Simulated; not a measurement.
System: YbPO$_{4}$.

```yaml
crystal:
  lattice:
    - [6.95308, 0.00000, 0.00000]
    - [0.00000, 6.15163, 0.00000]
    - [0.00000, 0.00000, 6.92227]
  atoms:
    - { symbol: Yb, position: [0.00000, 0.36656, 0.25000] }
    - { symbol: Yb, position: [0.50000, 0.86656, 0.25000] }
    - { symbol: Yb, position: [0.00000, 0.63344, 0.75000] }
    - { symbol: Yb, position: [0.50000, 0.13344, 0.75000] }
    - { symbol: P, position: [0.00000, 0.85571, 0.25000] }
    - { symbol: P, position: [0.50000, 0.35571, 0.25000] }
    - { symbol: P, position: [0.00000, 0.14429, 0.75000] }
    - { symbol: P, position: [0.50000, 0.64429, 0.75000] }
    - { symbol: O, position: [0.00000, 0.69963, 0.42693] }
    - { symbol: O, position: [0.50000, 0.19963, 0.42693] }
    - { symbol: O, position: [0.00000, 0.30037, 0.92693] }
    - { symbol: O, position: [0.50000, 0.80037, 0.92693] }
    - { symbol: O, position: [0.00000, 0.69963, 0.07307] }
    - { symbol: O, position: [0.50000, 0.19963, 0.07307] }
    - { symbol: O, position: [0.00000, 0.30037, 0.57307] }
    - { symbol: O, position: [0.50000, 0.80037, 0.57307] }
    - { symbol: O, position: [0.17884, 0.99521, 0.75000] }
    - { symbol: O, position: [0.67884, 0.49521, 0.75000] }
    - { symbol: O, position: [0.32116, 0.50479, 0.25000] }
    - { symbol: O, position: [0.82116, 0.00479, 0.25000] }
    - { symbol: O, position: [0.32116, 0.49521, 0.75000] }
    - { symbol: O, position: [0.82116, 0.99521, 0.75000] }
    - { symbol: O, position: [0.17884, 0.00479, 0.25000] }
    - { symbol: O, position: [0.67884, 0.50479, 0.25000] }
```

Space group Cmcm; a cell that goes back to a database of computed crystals (as listed there, or changed since), not necessarily the ambient phase; a generated structure, not necessarily the stable one; no Hubbard U on the f states and no spin–orbit coupling; spin-polarised.

Computed with DFT PBE, scalar-relativistic, plane waves, PAW.

**What can the converged valence pseudo-density, electron localisation function and spin density tell about the bonding?**

P–O (1.56 Å): ρ at the midpoint is about 1.7 e/Å³; the ELF peaks at about 0.85 between the atoms.
Yb–O (2.27 Å): the density is about 0.42 e/Å³ at the midpoint; the ELF peaks at about 0.85 in the valence shell of O, 0.6 Å from its nucleus, and drops to about 0.10 between the two atoms; no shared electron pair shows on this line.
Yb–O (2.39 Å): the density is about 0.34 e/Å³ at the midpoint; the ELF is about 0.10 at the midpoint: no localised pair shows between them.
The largest spin moments sit on Yb: +0.8 μB (×4) in one cell of 24 atoms, with smaller moments on O (up to +0.05 μB): parallel moments (a ferromagnetic arrangement) in this solution. The cell of the calculation (12 atoms) carries 2.0 μB of net spin moment.

**Does the calculation make it a metal, or give it a gap?**

It has no gap at the Fermi level in this calculation; for some compounds with open d or f shells that is a failure of the functional, or of the magnetic order tried, and not a property.

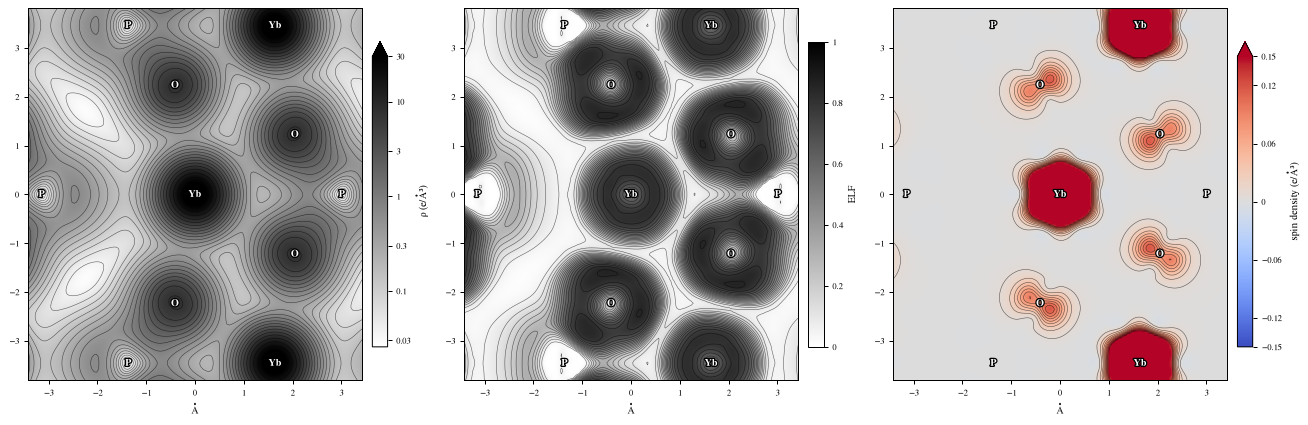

Computed valence pseudo-density, electron localisation function and spin density on the (100) plane of the conventional cell, in this order. 

In a PAW calculation such maps are meaningful between the atoms, not at the nuclei.

The PBE cell relaxation behind this (12 atoms in its input) took 12 min (wall time) on one thread of Intel Xeon 6975P-C (Granite Rapids), with a peak memory of 1.7 GiB. Command: `dft run input.yaml --threads 1 --pin off --max-ram 2560MiB --backend cpu --events-out ev --progress --plain --runs-dir out`. The host was shared with other jobs. The program was a development build.
